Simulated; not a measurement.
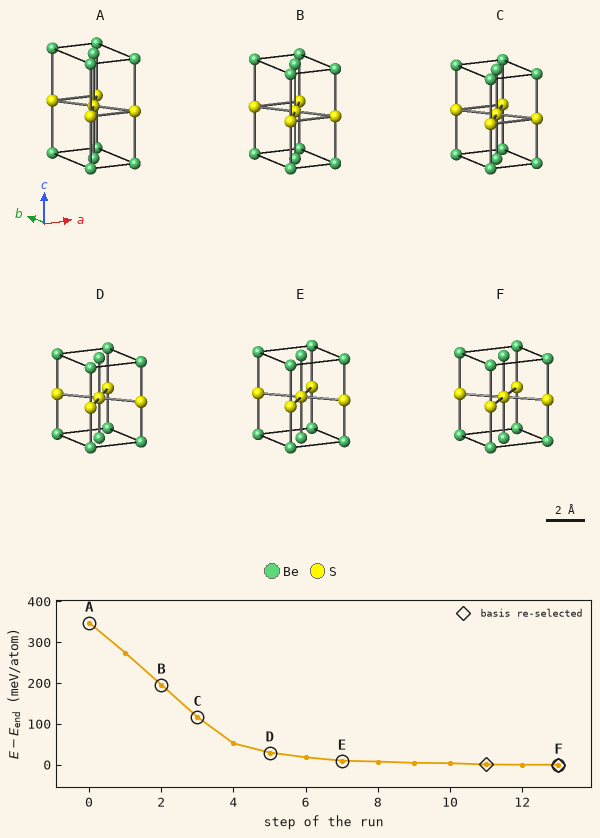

Frames of a relaxation of solid BeS (a generated structure, set up in Cmmm) (coarse preliminary run), marked on the history of the run. The picture is a ball-and-stick view of the conventional cell (2 times the calculation's cell), seen from a free direction. Lengths and directions refer to the drawn axes.

Level of theory: DFT PBE, scalar-relativistic, plane waves, PAW.

The input:
```yaml
crystal:
  lattice:
    - [1.33257137, -2.15890144, 0.0]
    - [1.33257137, 2.15890144, 0.0]
    - [0.0, 0.0, 5.70865854]
  atoms:
    - { symbol: Be, position: [0.0, 0.0, 0.0] }
    - { symbol: S, position: [0.0, 0.0, 0.5] }
basis:
  ecutwfc: 420
kpoints:
  mp_grid: { grid: [8, 8, 4] }
hamiltonian:
  xc: pbe
scf:
  occupations: { method: gaussian, width: 0.1 }
  lower_state_search: "off"
output:
  forces: true
  stress: true
  eigenvalues: true
relax:
  adjacent_minimum: "off"
  f_tol: 0.04
  max_steps: 70
  cell: { stress_tol: 0.4 }
```

Command:
```bash
dft run input.yaml --threads 1 --pin off --max-ram 2560MiB --backend cpu --events-out ev --progress --plain --runs-dir out
```

> Describe the path.

Over 11 accepted moves (13 points after the start) the energy falls by 348 meV per atom. All forces vanish by symmetry, so only the cell relaxes. Pressure: −8.09 GPa at the start and 0.04 GPa at the end. At 2 points the geometry stayed and the basis and grid were re-selected for the new cell (energy shift of 3.1 meV per atom at most each time). The atoms keep their places relative to the cell (all moves are under 0.005 Å). The volume changes by −18.6 %, with a 2.665 → 3.432 Å (+28.8 %), b 4.318 → 3.469 Å (−19.7 %), c 5.709 → 4.489 Å (−21.4 %). Near-neighbour distances that change, for instance: S2–S2 2.665 → 3.432 Å, Be1–S2 2.854 → 2.244 Å, S2–S2 (another image) 2.537 → 2.440 Å. Among the angles between lasting bonds that change: S2–S2–S2 116.6° → 90.6°, S2–S2–S2 63.4° → 89.4°. The space group, which depends on the tolerance, stays Cmmm (No. 65). Energy changes below include the shifts from bases selected anew. From step 0 to 2: volume −14.1 %, energy −152 meV per atom. From step 2 to 3: volume −6.6 %, energy −79.1 meV per atom. From step 3 to 5: volume −5.5 %, energy −87.1 meV per atom. From step 5 to 7: volume +7.1 %, energy −20.0 meV per atom. From step 7 to 13: volume +0.2 %, energy −9.9 meV per atom.

Cost: the PBE cell relaxation behind this (2 atoms in its input) took 15 s of wall time on one thread of Intel Xeon Platinum 8488C (Sapphire Rapids), with a peak memory of 0.36 GiB. The host was shared, and the program was a development build.
